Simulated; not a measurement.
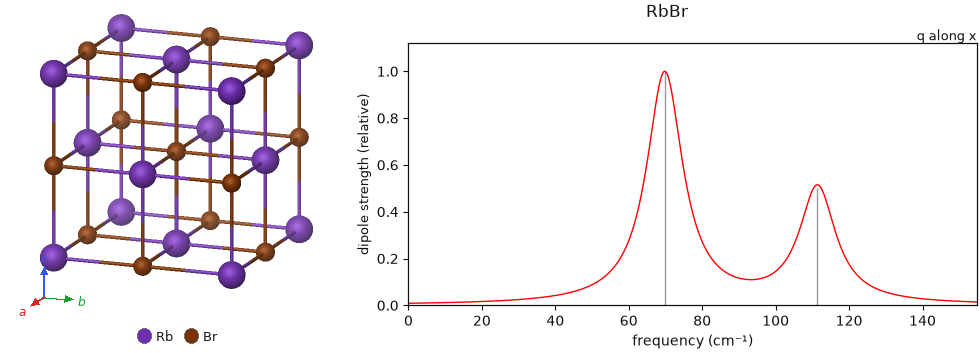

Polar optical modes, transverse and longitudinal, approaching the zone centre along x for RbBr, space group Fm-3m (No. 225) (cell built by us, not taken from a database). Lines are broadened by Lorentzians of 12 cm⁻¹ full width; the spectrum is scaled to its strongest line. The conventional cell is drawn beside the plot.

The transverse (TO, twofold) lines lie at 69.8 and the longitudinal (LO) ones at 111.4 cm⁻¹, the same along x, y and z by the cubic symmetry.

Computed with an electronic-structure code: optical phonons of an insulator on the approach to the zone centre along x, y and z with the field of polar modes, imaginary frequencies are negative; plane waves with PAW datasets. Level: PBEsol, no spin polarisation.

wave cutoff 420 eV; k mesh 6×6×6; occupations fixed; pressure −0.8 GPa.

The given structure:
```
Rb Br
1.0
     0.00000    3.50620    3.50620
     3.50620    0.00000    3.50620
     3.50620    3.50620    0.00000
Rb Br
1 1
Direct
  0.00000 0.00000 0.00000
  0.50000 0.50000 0.50000
```

The PBEsol phonon run behind this took 8.6 s of wall time on one thread of Intel Xeon 6975P-C (Granite Rapids). Launch command: `dft run input.yaml --threads 1 --pin off --max-ram 1228MiB --backend cpu --events-out ev --progress --plain --runs-dir out`. The host was shared, so the time is rough. The program was a development build.
